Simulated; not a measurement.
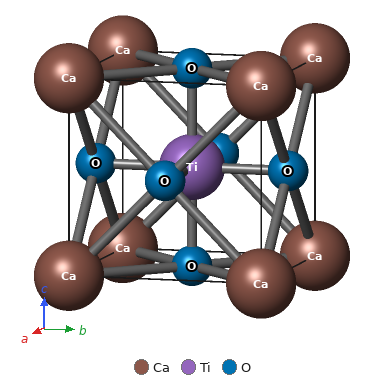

System: CaTiO₃, space group Pm-3m (No. 221) (cell built by us, not taken from a database). The picture shows the cell.

Starting cell:
```xyz
5
Lattice="3.8520 0.0000 0.0000 0.0000 3.8520 0.0000 0.0000 0.0000 3.8520" Properties=species:S:1:pos:R:3 pbc="T T T"
Ca    0.0000    0.0000    0.0000
Ti    1.9260    1.9260    1.9260
O     1.9260    1.9260    0.0000
O     1.9260    0.0000    1.9260
O     0.0000    1.9260    1.9260
```

Computed with an electronic-structure code: Born effective charges by linear response at the zone centre, in units of the proton charge, Cartesian axes of the given cell; DFT, PBE, plane waves, PAW. Level: PBE, no spin polarisation.

| setting | value |
| --- | --- |
| periodic directions | 3 |
| potentials | PAW |
| wave cutoff | 420 eV |
| k mesh | 6×6×6 |

What does the calculation give for the mean Born effective charge of each atom? The cases: Ca; Ti; O 1; O 2; O 3.

The largest in size is that of Ti, 7.25 e, and the charges add up to 0.00 e. O 1, O 2 and O 3 are equally anisotropic; for O 1: its diagonal components run from −5.81 to −2.01 e. The Born charge xx, in e, is 2.580 for Ca, 7.252 for Ti, −2.013 for O 1, −2.013 for O 2 and −5.806 for O 3. The Born charge zz, in e, is 2.580 for Ca, 7.252 for Ti, −5.806 for O 1, −2.013 for O 2 and −2.013 for O 3.

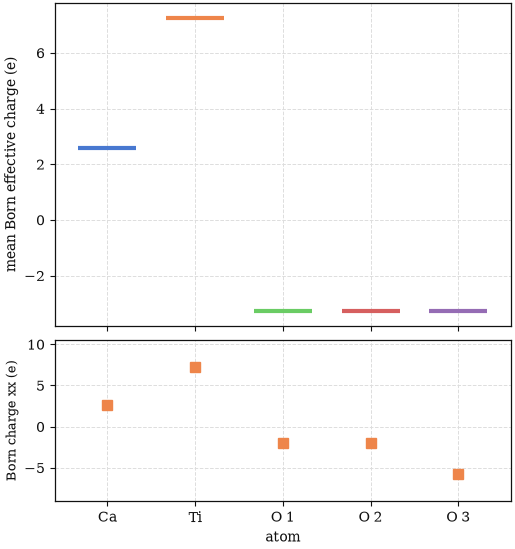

Cost: the run behind this (5 atoms in its input) took 9 s on 4 threads of Intel Xeon at 2.6 GHz (Ice Lake), with a peak memory of 0.6 GiB. The command was `dft run input.yaml --threads 4 --pin off --max-ram 7372MiB --backend cpu --events-out ev --progress --plain --runs-dir out`. The host was shared, so the time is rough. The program was a development build.
